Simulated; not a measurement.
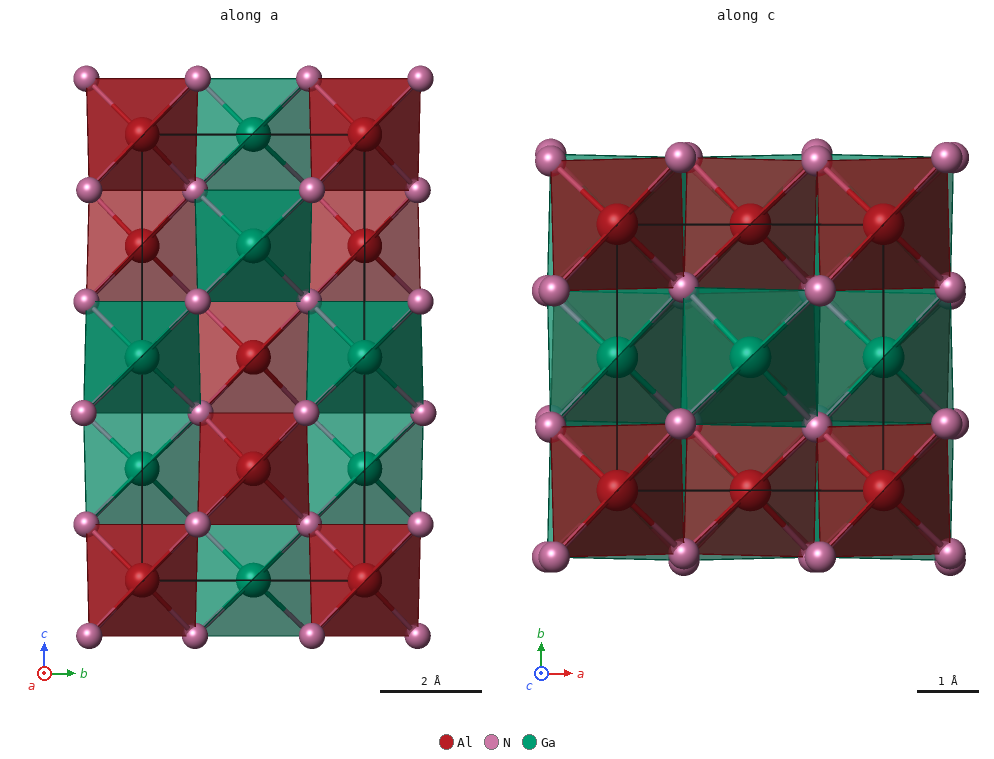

This polyhedral model is shown along the a axis and along the c axis. The lines enclose the conventional unit cell; boundary atoms appear with their images. Some neighbours outside the box are added.

AlGaN₂, space group I-42d (No. 122), a = 4.43 Å, b = 4.43 Å, c = 8.87 Å, α = 90.00°, β = 90.00°, γ = 90.00°.

The calculation used an electronic-structure code, difference of finished runs, DFT, HSE06, plane waves, PAW, with a kinetic-energy cutoff of 420 eV.

How large a gap does the method give, if there is one?

An insulator at this level, with a gap of 4.23 eV.

It goes back to a structure type filled with these elements by a generator (whether the compound takes this form wasn't checked). Earlier steps of the study may have refined or changed the cell and positions. A calculation with the program used it as input.
